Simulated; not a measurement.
# Band-structure calculation, with input and output: Ge

Ge (Fm-3m, 1 atom in the cell), computed with DFT, PBE, PAW with the program's default frozen-core files, scalar-relativistic, no spin polarisation.

It belongs to a series of runs on one base structure; here: PAW files in place of LAPW. Figures and captions count atoms from 1; the log counts them from 0 in places.

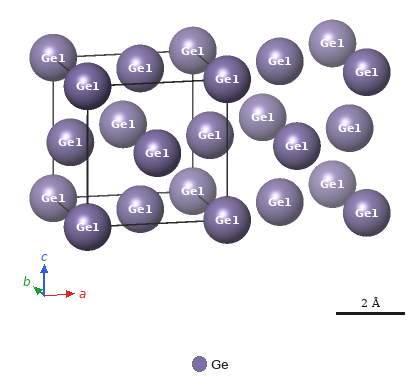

*The structure (spheres-only view of the cell 4 times as large as that of the calculation, set on its symmetry axes, repeated 2 × 1 × 1, seen slightly off an axis; atoms are numbered from 1 in the order of the input).*

## Input file
```yaml
crystal:
  lattice:
    - [0.0, 2.1393227805, 2.1393227805]
    - [2.1393227805, 0.0, 2.1393227805]
    - [2.1393227805, 2.1393227805, 0.0]
  atoms:
    - { symbol: Ge, position: [0.0, 0.0, 0.0] }
kpoints:
  mp_grid: { grid: [16, 16, 16] }
  band_path:
    path:
      - [0.0, 0.0, 0.0]
      - [0.5, 0.0, 0.5]
      - [0.625, 0.25, 0.625]
      - [0.375, 0.375, 0.75]
      - [0.0, 0.0, 0.0]
      - [0.5, 0.5, 0.5]
      - [0.5, 0.25, 0.75]
      - [0.5, 0.0, 0.5]
    npoints: 14
scf:
  occupations: { method: fermi_dirac, width: 0.08 }
hamiltonian:
  xc: pbe
  pseudopotentials: { kind: paw }
output:
  forces: true
  stress: true
  eigenvalues: true
  efg: { contact_densities: true }
  populations: true
  bader: true
  dos: { projected: true, de: 0.2, e_range: [-14, 8] }
  write_density: true
  write_potential: true
  elf: true
  volumetric_format: npy
```

Command:
```bash
dft run input.yaml --threads 1 --pin off --max-ram 2048MiB --backend cpu --events-out ev --progress --plain --runs-dir out
```

## The program's output
```
Engine: dft, x86_64-unknown-linux-gnu
Pseudopotentials: kind: paw
Pseudopotential: Ge, paw, valence charge 14, recommended cutoff 420 eV (normal), Ge.paw
Functional definition: PBE
  parameter kappa = 0.804
  parameter beta = 0.06672455060314922
  exchange = pbe_x(kappa = kappa, mu = beta*pi^2/3)
  correlation = pbe_c(beta = beta)
Crystal: 1 atoms, lattice volume = 19.582 Å³
Basis set: ecut = 420 eV, 387 PW (Γ), exchange–correlation on 48×48×48 points (8 copies of the dense FFT grid, shifted against one another)
Bands: 11, of which v1, the nominal top of the filled ones, is band 7 counted from 1 (6 counted from 0)
Symmetry: 48 space group operations
Space group: Fm-3m (ITA 225), of the structure as read, at distance tolerance 2.7e-5 Å
k-points: 145 of 4096
Non-local potential: Ge, projectors of the file, l = 0: 2, l = 1: 2, l = 2: 3, l = 3: 1
PAW form: soft (Blöchl's): semilocal exchange-correlation on the pseudo side does not see the compensation charge
PAW one-centre angular grid: Ge, 590 points (default); XC on 64 Gauss nodes
Initial density: superposition of atomic densities (neutral atoms: chi_scale 0, normalization atom), corrected by the library's trained network
Initial wavefunctions: pseudopotential atomic-orbital guess
Functional: x = pbe(κ = 0.804, μ = 0.2195149727645171), c = pbe(β = 0.06672455060314922)
SCF iter   1: F=—  HF=-4294.658761 eV  |F-HF|=—  |Δ(HF+E_count)|=         —  Δρ=8.18e-4  dr2=1.19e-4  ethr=1.77e-3  ⟨swp⟩=5.1  Hψ=9068  notcnv=0
preconditioner: auto → none  [metal: Δε(μ)=0.016 eV  Ē_g=26.802 eV  σ=0.080 eV  W_gap=0.05  n_scr=8 (ndim 8)  ℏωp=31.4 eV  f_vac=0.000  D(μ)=0.53/eV (n_scr^D=0)  sad-step TF]
SCF iter   2: F=—  HF=-4294.658604 eV  |F-HF|=—  |Δ(HF+E_count)|=   1.57e-4  Δρ=5.38e-4  dr2=4.29e-5  ethr=8.49e-7  ⟨swp⟩=2.0  Hψ=3643  notcnv=0
SCF iter   3: F=—  HF=-4294.658618 eV  |F-HF|=—  |Δ(HF+E_count)|=   1.39e-5  Δρ=2.24e-4  dr2=8.58e-6  ethr=3.06e-7  ⟨swp⟩=2.0  Hψ=2298  notcnv=0
SCF iter   4: F=—  HF=-4294.658623 eV  |F-HF|=—  |Δ(HF+E_count)|=   4.48e-6  Δρ=3.38e-5  dr2=2.11e-7  ethr=6.13e-8  ⟨swp⟩=1.2  Hψ=1674  notcnv=0
iter 5 did not close the SCF: its close was put off for the readings that it lacked (scf_convergence_deferred on its scf_iter line)
SCF iter   5: F=-4294.658622 eV  HF=-4294.658622 eV  |F-HF|=1.85e-8  |Δ(HF+E_count)|=   1.55e-7  Δρ=9.53e-6  dr2=1.67e-8  ethr=1.50e-9  ⟨swp⟩=2.0  Hψ=2561  notcnv=0
SCF iter   6: F=-4294.658622 eV  HF=-4294.658622 eV  |F-HF|=4.64e-11  |Δ(HF+E_count)|=   5.86e-9  Δρ=4.27e-7  dr2=2.82e-11  ethr=1.19e-10  ⟨swp⟩=4.3  Hψ=7503  notcnv=0
SCF 1 converged in 6 iterations: F = -4294.658622 eV  dr2 = 2.82e-11
  greatest PAW one-centre occupation: 0.998 electrons in one spin orbital (limit 2), on the Ge atom at site 0 (counted from 0), in its partial waves of l = 2
NSCF: frozen V_eff on 99 k-points
SCF converged after 6 iterations
Free energy (F): -4294.658622 eV
Harris-Foulkes:  -4294.658622 eV  (|F-HF|=4.64e-11)
Internal energy: -4294.647839 eV  (E = F + TS)
E sigma→0 (E₀):  -4294.653231 eV
Entropy (-TS):   -0.010783 eV (-10.783 meV/atom)
Fermi energy:    10.656746 eV
--- Per-component energies (eV) ---
  E_band       = -119.847936
  E_kinetic    = 109.738947
  E_local      = -2156.723058  (includes V_loc(G=0)·N_el)
  E_nonlocal   = 414.613909
  E_hartree    = 941.028327
  E_xc         = -75.453457
  E_vxc        = -64.293310  (∫ρ·V_xc dr)
  E_paw        = -2015.692407  (= ΣΔE_a)
  E_vpaw       = -305.241117  (= ΣTr[D̂ρ^β])
  E_aug_tail   = 0.000227  (compensation charges beyond the density's cutoff)
  E_ewald      = -1512.160326
  E_smearing   = -0.010783  (= −TS)
  E_closure    = 0.000000  (closes the sum)
  Σ components = -4294.658622   (vs F -4294.658622, Δ=0.00e0)
--- Forces (eV/Å), atoms counted from 1 ---
  atom   1  Ge    -0.00000000    -0.00000000     0.00000000
  max |Σ_I F_I| component: 1.81e-31 eV/Å
--- Stress (GPa, compression-positive) ---
       -0.044194       0.000000      -0.000000
        0.000000      -0.044194      -0.000000
       -0.000000       0.000000      -0.044194
  P = ⅓ Tr σ = -0.0442 GPa (-0.442 kbar)
--- PAW observables at the nuclei: V_zz in 10²¹ V/m², potentials from the cell's mean, atoms counted from 1 ---
  atom   1  Ge V_zz =    +0.000000   η = 0.0000   by run symmetry: forbidden
            electrostatic potential = -4323.695792 V   contact ρ = 210292.008449 e/Å³
--- Band table (eV; the first three rows and the last of 145) ---
  k-point 0: bands = ["-14.1420", "-14.1420", "-14.1420", "-14.0984", "-14.0984", "-2.2978", "19.2091", "19.2091", "19.2091", "24.3177", "24.3177"]
  k-point 1: bands = ["-14.1419", "-14.1401", "-14.1401", "-14.0985", "-14.0985", "-2.2032", "18.2578", "19.0646", "19.0646", "23.6799", "24.5746"]
  k-point 2: bands = ["-14.1417", "-14.1356", "-14.1356", "-14.0980", "-14.0980", "-1.9194", "16.2308", "18.7155", "18.7155", "23.1168", "25.1717"]
  k-point 144: bands = ["-14.1356", "-14.1206", "-14.1206", "-14.0823", "-14.0445", "5.4586", "8.5832", "8.5832", "10.3353", "23.3948", "25.5837"]
--- Löwdin populations: 1 site ---
  site symbol       q [e]
     0     Ge     13.9663
  spilling = 0.002409 (of n_electrons = 14.000000)
--- Bader charges: 1 site ---
  site symbol  charge [e]  shift [e]
     0     Ge      0.0000     0.0000
  estimated error of the sums over rays = 1.5e-7 e
```

## File dos.tsv
```
# E-E_F[eV]	g_bin_mean(E)[states/eV]	N(E)
# format = dft-dos/2
# fermi_ev = 10.656746
# fermi_mp_grid = 16 16 16
# fermi_mp_shift = 0 0 0
# tetrahedron_fermi_ev = 10.662674
# g_bin_mean(E): the states in a bin one row spacing wide, centred on E, divided by that spacing. States that the method places at a single energy (under output.dos.method: tetrahedron, those of a tetrahedron whose four corners have one energy) are counted whole in the row whose bin holds that energy (on the edge of two bins, in the lower row). The sum of g_bin_mean over a run of rows, times the row spacing, is the number of states from half a spacing under the first of them to half a spacing over the last (a plain sum, not the trapezoid rule).
-14.000000	0.000000e0	1.000000e1
-13.800000	0.000000e0	1.000000e1
-13.600000	0.000000e0	1.000000e1
-13.400000	0.000000e0	1.000000e1
-13.200000	0.000000e0	1.000000e1
-13.000000	1.403984e-3	1.000000e1
-12.800000	4.630183e-2	1.000398e1
-12.600000	7.765783e-2	1.001688e1
-12.400000	9.973198e-2	1.003448e1
-12.200000	1.159247e-1	1.005626e1
-12.000000	1.324953e-1	1.008100e1
-11.800000	1.458915e-1	1.010902e1
-11.600000	1.579126e-1	1.013935e1
-11.400000	1.713778e-1	1.017227e1
-11.200000	1.818103e-1	1.020769e1
-11.000000	1.921054e-1	1.024504e1
-10.800000	2.032910e-1	1.028456e1
-10.600000	2.139239e-1	1.032636e1
-10.400000	2.228833e-1	1.037003e1
-10.200000	2.326262e-1	1.041555e1
-10.000000	2.431049e-1	1.046311e1
-9.800000	2.531957e-1	1.051278e1
-9.600000	2.625285e-1	1.056433e1
-9.400000	2.726785e-1	1.061784e1
-9.200000	2.837259e-1	1.067345e1
-9.000000	2.956532e-1	1.073138e1
-8.800000	3.080744e-1	1.079172e1
-8.600000	3.227190e-1	1.085472e1
-8.400000	3.408897e-1	1.092099e1
-8.200000	3.666799e-1	1.099141e1
-8.000000	4.231221e-1	1.106923e1
-7.800000	4.280551e-1	1.115645e1
-7.600000	4.324693e-1	1.124295e1
-7.400000	3.964573e-1	1.132582e1
-7.200000	3.847856e-1	1.140379e1
-7.000000	3.705608e-1	1.147904e1
-6.800000	3.623006e-1	1.155261e1
-6.600000	3.424242e-1	1.162328e1
-6.400000	3.293455e-1	1.169002e1
-6.200000	3.275846e-1	1.175541e1
-6.000000	3.381039e-1	1.182174e1
-5.800000	3.607288e-1	1.189206e1
-5.600000	2.680529e-1	1.195945e1
-5.400000	8.850054e-2	1.199395e1
-5.200000	4.619561e-2	1.200203e1
-5.000000	9.319121e-2	1.201770e1
-4.800000	1.248819e-1	1.203840e1
-4.600000	1.618026e-1	1.206792e1
-4.400000	1.835569e-1	1.210265e1
-4.200000	2.029464e-1	1.214085e1
-4.000000	2.533546e-1	1.218548e1
-3.800000	3.158408e-1	1.224298e1
-3.600000	3.692399e-1	1.231044e1
-3.400000	4.428366e-1	1.239247e1
-3.200000	5.721618e-1	1.248999e1
-3.000000	6.259222e-1	1.261220e1
-2.800000	5.942599e-1	1.273955e1
-2.600000	5.281493e-1	1.285064e1
-2.400000	4.750535e-1	1.295247e1
-2.200000	3.705038e-1	1.303574e1
-2.000000	3.680268e-1	1.310772e1
-1.800000	4.168257e-1	1.318497e1
-1.600000	4.522301e-1	1.327346e1
-1.400000	4.491942e-1	1.336345e1
-1.200000	4.585584e-1	1.345422e1
-1.000000	4.578725e-1	1.354645e1
-0.800000	4.549612e-1	1.363731e1
-0.600000	4.468834e-1	1.372762e1
-0.400000	4.486961e-1	1.381709e1
-0.200000	4.512805e-1	1.390720e1
0.000000	4.510173e-1	1.399733e1
0.200000	4.616337e-1	1.408822e1
0.400000	4.879381e-1	1.418232e1
0.600000	4.923577e-1	1.428113e1
0.800000	5.142309e-1	1.438184e1
1.000000	5.240439e-1	1.448665e1
1.200000	5.091577e-1	1.458936e1
1.400000	5.191696e-1	1.469191e1
1.600000	5.364943e-1	1.479737e1
1.800000	5.725618e-1	1.490829e1
2.000000	6.049417e-1	1.502554e1
2.200000	6.209665e-1	1.514844e1
2.400000	6.563288e-1	1.527623e1
2.600000	6.832919e-1	1.541174e1
2.800000	6.757323e-1	1.554658e1
3.000000	6.572042e-1	1.568039e1
3.200000	6.411765e-1	1.581024e1
3.400000	6.273698e-1	1.593695e1
3.600000	6.049447e-1	1.606071e1
3.800000	5.851904e-1	1.617908e1
4.000000	5.812752e-1	1.629569e1
4.200000	5.741106e-1	1.641145e1
4.400000	5.584402e-1	1.652481e1
4.600000	5.395976e-1	1.663460e1
4.800000	5.320980e-1	1.674138e1
5.000000	5.276511e-1	1.684748e1
5.200000	5.135853e-1	1.695198e1
5.400000	4.917106e-1	1.705250e1
5.600000	4.756602e-1	1.714895e1
5.800000	4.745087e-1	1.724363e1
6.000000	4.667590e-1	1.733824e1
6.200000	4.516233e-1	1.742994e1
6.400000	4.512148e-1	1.752044e1
6.600000	4.098859e-1	1.760709e1
6.800000	3.957362e-1	1.768693e1
7.000000	3.953325e-1	1.776553e1
7.200000	4.149230e-1	1.784604e1
7.400000	4.439056e-1	1.793216e1
7.600000	4.397959e-1	1.802113e1
7.800000	4.364746e-1	1.810896e1
8.000000	4.393558e-1	1.819589e1
```

## File populations.tsv
```
# site	symbol	l	j	q
# orbitals = lowdin
# n_electrons = 14.000000
# spilling = 0.002409
0	Ge	0_4S	-	1.724024
0	Ge	1_4P	-	2.243586
0	Ge	2_3D	-	9.998658
```

## File rho_z.tsv
```
# z_ang	rho[e/angstrom^3]
# format = dft-planar-average/11
# lattice	0.000000000	2.139322781	2.139322781
# lattice	2.139322781	0.000000000	2.139322781
# lattice	2.139322781	2.139322781	0.000000000
# sites	1
# site	32	0.000000000	0.000000000	0.000000000
0.000000	2.372269e0
0.126061	2.148820e0
0.252122	1.623908e0
0.378182	1.079020e0
0.504243	6.866114e-1
0.630304	4.572021e-1
0.756365	3.323236e-1
0.882426	2.604489e-1
1.008486	2.155377e-1
1.134547	1.867701e-1
1.260608	1.681832e-1
1.386669	1.573737e-1
1.512730	1.538736e-1
1.638790	1.573737e-1
1.764851	1.681832e-1
1.890912	1.867701e-1
2.016973	2.155377e-1
2.143034	2.604489e-1
2.269094	3.323236e-1
2.395155	4.572021e-1
2.521216	6.866114e-1
2.647277	1.079020e0
2.773338	1.623908e0
2.899398	2.148820e0
```

## File v_z.tsv
```
# z_ang	v_es[eV]	v_tot[eV]
# format = dft-planar-average/11
# xc	pbe
# density_cutoff_ev	1680
# datasets	Ge=:simpson_from_first_knot:soft
# lattice	0.000000000	2.139322781	2.139322781
# lattice	2.139322781	0.000000000	2.139322781
# lattice	2.139322781	2.139322781	0.000000000
# sites	1
# site	32	0.000000000	0.000000000	0.000000000
0.000000	-1.122438e0	-1.346725e1
0.126061	-9.015003e-1	-1.318765e1
0.252122	-2.594436e-1	-1.236166e1
0.378182	7.443736e-1	-1.104436e1
0.504243	2.027533e0	-9.328743e0
0.630304	3.516354e0	-7.322320e0
0.756365	5.159123e0	-5.156422e0
0.882426	6.879927e0	-2.978068e0
1.008486	8.509161e0	-9.595030e-1
1.134547	9.812804e0	6.727842e-1
1.260608	1.066148e1	1.763502e0
1.386669	1.111845e1	2.360845e0
1.512730	1.126694e1	2.554745e0
1.638790	1.111845e1	2.360845e0
1.764851	1.066148e1	1.763502e0
1.890912	9.812804e0	6.727842e-1
2.016973	8.509161e0	-9.595030e-1
2.143034	6.879927e0	-2.978068e0
2.269094	5.159123e0	-5.156422e0
2.395155	3.516354e0	-7.322320e0
2.521216	2.027533e0	-9.328743e0
2.647277	7.443736e-1	-1.104436e1
2.773338	-2.594436e-1	-1.236166e1
2.899398	-9.015003e-1	-1.318765e1
```

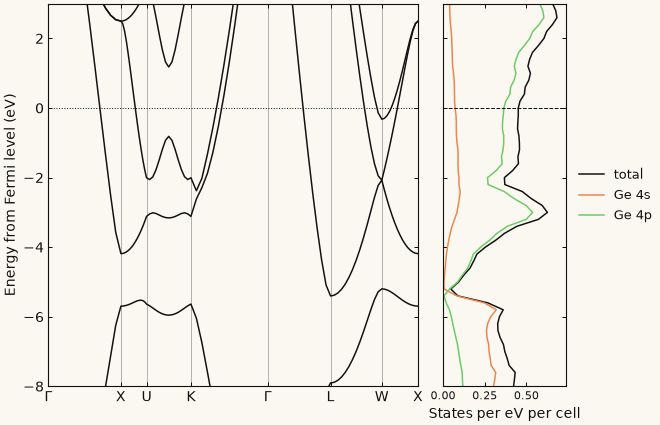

*Band structure along Γ–X–U–K–Γ–L–W–X and density of states (projected on Löwdin-orthogonalised atomic shells), with energies from the Fermi level.*

Bands cross the Fermi level: a metal at this level of theory.

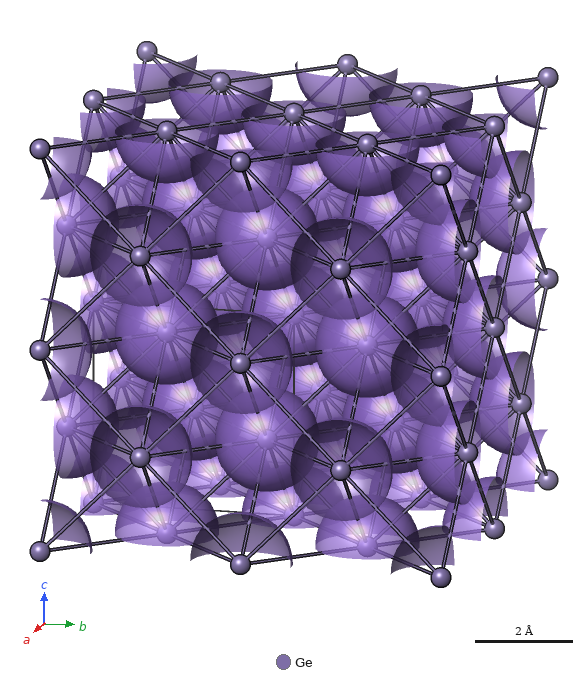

*Isosurface of the valence pseudo-density at 0.3 e/Å³ (purple), seen slightly off an axis. Sticks mark near contacts. The outline is the cell set on symmetry axes.*

At this value the density breaks into separate islands; it holds about 85 % of the electrons treated as valence (semicore included). It is pinched off along the Ge–Ge (3.03 Å) contacts. On the grid the lowest density along these lines, outside the cores, is 0.16 e/Å³ (Ge–Ge, 3.03 Å). The plotted fields are those of the smooth pseudo-waves, so they aren't physical inside the PAW spheres.

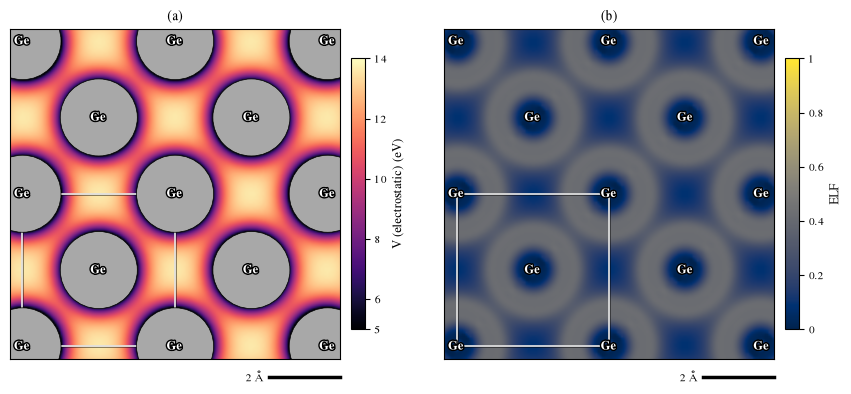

*(a) electrostatic potential energy of an electron; (b) electron localisation function on the (010) plane of the conventional cell. Grey discs, where drawn, cover atomic cores.*

Atoms in the plane: Ge. Ge–Ge (3.03 Å): the ELF is about 0.35 at the midpoint, as expected for metallic bonding. Outside the cores the potential energy rises away from the atoms and is highest about 2.1 Å from the nearest atoms; outside the discs it spans about 8 eV, and its zero is arbitrary.

## Key numbers

```tsv
quantity	value
outcome	converged
space group (tolerance 0.01 Å)	Fm-3m (225)
electrons treated	14
free energy	−4294.6586 eV
Fermi energy	10.657 eV
pressure	−0.04 GPa
field gradient V_zz (10²¹ V/m²)	zero at all sites
electronic character	metal
largest force (length of the vector)	under 0.001 eV/Å
hardware	1 thread of an x86-64 CPU, shared host
wall time	22 s (CPU time 12 s; the host was busy)
peak memory	0.4 GiB
```
